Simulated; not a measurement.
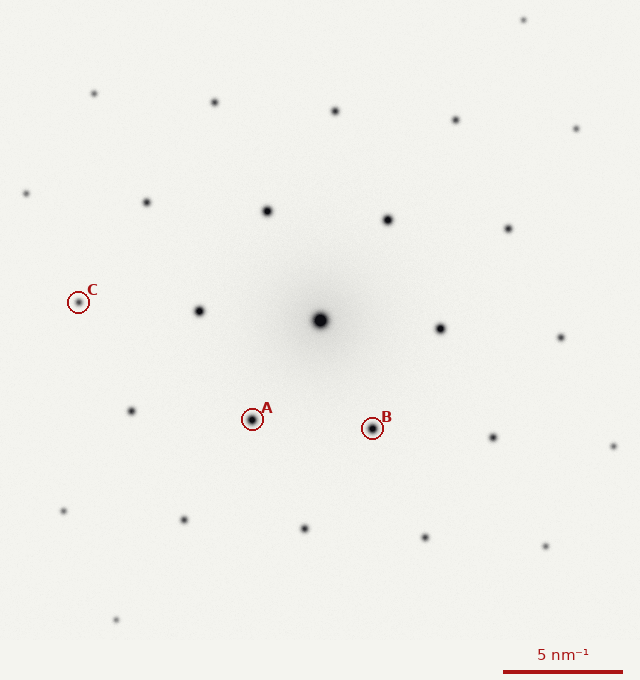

Kinematic zone-axis pattern, calculated for 100 keV electrons with B = 0.5 Å². The zone axis points towards the electron source and the pattern is seen from the source side.

Crystal: Co, space group Im-3m (No. 229), a = 2.774 Å. Structure: the input geometry of an electronic-structure calculation (not necessarily at equilibrium); the starting structure was generated, so it need not be a known form of this composition.

Spot A is indexed -1 0 1 and spot B 0 -1 1.

Give hkl for C.

Answer. C = 2A − 2B = -2 2 0 (d = 0.981 Å).

Give [uvw].

Answer. The cross product of A and B is parallel to [111]; every spot obeys hu + kv + lw = 0.

The run behind this took 17 s on 2 threads of Intel Xeon Platinum 8259CL (Skylake/Cascade Lake). The host was shared, and the program was a development build.
